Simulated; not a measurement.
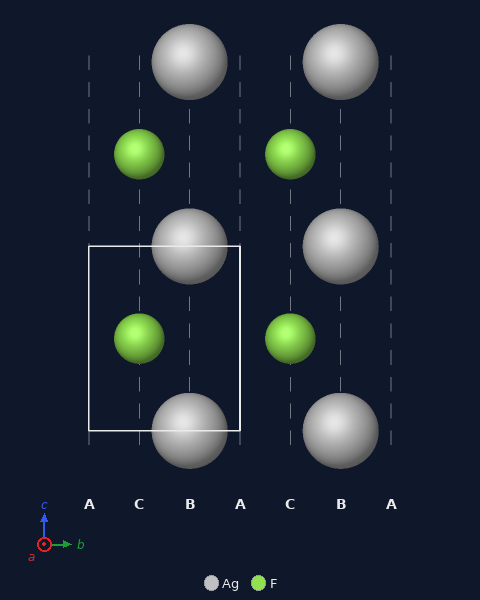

Projection along an edge of the hexagonal mesh, stacking direction c upwards. The dashed lines mark the three columns A (0, 0), B (1/3, 2/3) and C (2/3, 1/3). The sequence starts with the first layer at or above the cell's origin.

AgF. Coordinates: the end point of a relaxation at fixed volume with DFT PBE, scalar-relativistic, plane waves, PAW; the starting structure was generated, so it need not be a known form of this composition.

### Give the sequence of layers in one repeat, with element and column.

Ag(B) – F(C) (two layers in 3.36 Å).

Heights of the layers:

```
layer  atoms (column)  height (Å)  to next (Å)
    1           Ag(B)        0.00         1.68
    2            F(C)        1.68         1.68
```

Timing: the PBE fixed-volume relaxation behind this (2 atoms in its input) took 51 s (wall time) on one thread of Arm Neoverse V2, with a peak memory of 0.47 GiB. The host was shared with other jobs. The program was a development build.
